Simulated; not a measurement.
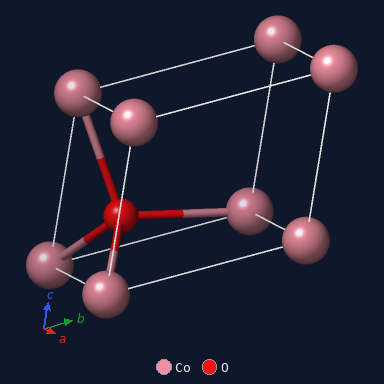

System: CoO, space group F-43m (No. 216) (cell built by us, not taken from a database). The picture shows the cell.

Starting cell:
```yaml
crystal:
  lattice:
    - [0.00000, 2.31925, 2.31925]
    - [2.31925, 0.00000, 2.31925]
    - [2.31925, 2.31925, 0.00000]
  atoms:
    - { symbol: Co, position: [0.00000, 0.00000, 0.00000] }
    - { symbol: O, position: [0.25000, 0.25000, 0.25000] }
```

Input of one of the runs behind the figure:
```
crystal:
  lattice:
    - [0.0, 2.3192549574, 2.3192549574]
    - [2.3192549574, 0.0, 2.3192549574]
    - [2.3192549574, 2.3192549574, 0.0]
  atoms:
    - { symbol: Co, position: [0.0, 0.0, 0.0], spin: 3.0 }
    - { symbol: O, position: [0.25, 0.25, 0.25] }
basis:
  ecutwfc: 420
kpoints:
  mp_grid: { grid: [14, 14, 14] }
hamiltonian:
  xc: pbe
  hubbard: { sites: [{ species: Co, l: d, u_eff: 3.32 }] }
scf:
  occupations: { method: gaussian, width: 0.02 }
output:
  forces: true
  stress: true
  eigenvalues: true
  populations: true
magnetization:
  spin_polarized: true
relax:
  adjacent_minimum: "off"
  f_tol: 0.01
  max_steps: 60
  cell: { stress_tol: 0.05 }
```

Command:
```bash
dft run input.yaml --threads 1 --pin off --max-ram 2560MiB --backend cpu --events-out ev --progress --plain --runs-dir out
```

Computed with an electronic-structure code: several magnetic starts of one crystal ranked with cell and atoms relaxed in each order, signs over the magnetic atoms (u up, d down), a propagation vector with a half doubling the cell with reversed moments; plane-wave DFT of a periodic cell, U on orthogonalised atomic d orbitals. Level: PBE. Hubbard U_eff: Co 3.32 eV.

- cell charge: 0 e
- exact exchange fraction: 0
- dispersion correction: none
- potentials: PAW default
- wave cutoff: 420 eV
- k mesh: 14x14x14
- occupation rule: Gaussian
- occupation width: 0.02 eV

The k mesh is that of the cell as given; doubled cells use half as many points along the doubled vectors; key: 1 = non-magnetic; 2 = ferromagnetic; 3 = antiferromagnetic doubled q=(0 1/2 1/2).

Predict the energy above the lowest of each magnetic start.

Among these starts the lowest is no. 3; the next, no. 2, is 48 meV/atom higher.

```
magnetic start  energy above the lowest (meV/atom)  largest site moment (μB)        final order
         no. 1                                1091                     0.000       non-magnetic
         no. 2                                  48                     2.484      ferromagnetic
         no. 3                                   0                     2.403  antiferromagnetic
```

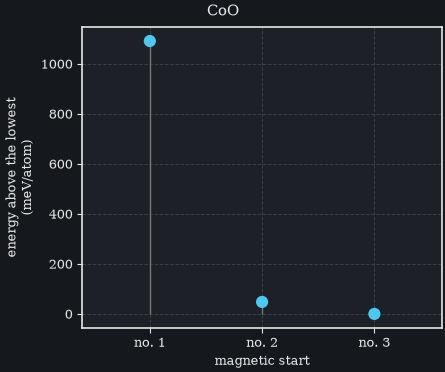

Limits of the calculation: filled bands differ between k-points; the state may not be the lowest.

Timing: 3 timed runs behind this (PBE+U cell relaxation; inputs of 2 to 4 atoms) needed 30 s to 3.5 min of wall time each, on one thread of Intel Xeon at 2.7 GHz. The hosts were shared with other jobs. The program was a development build.
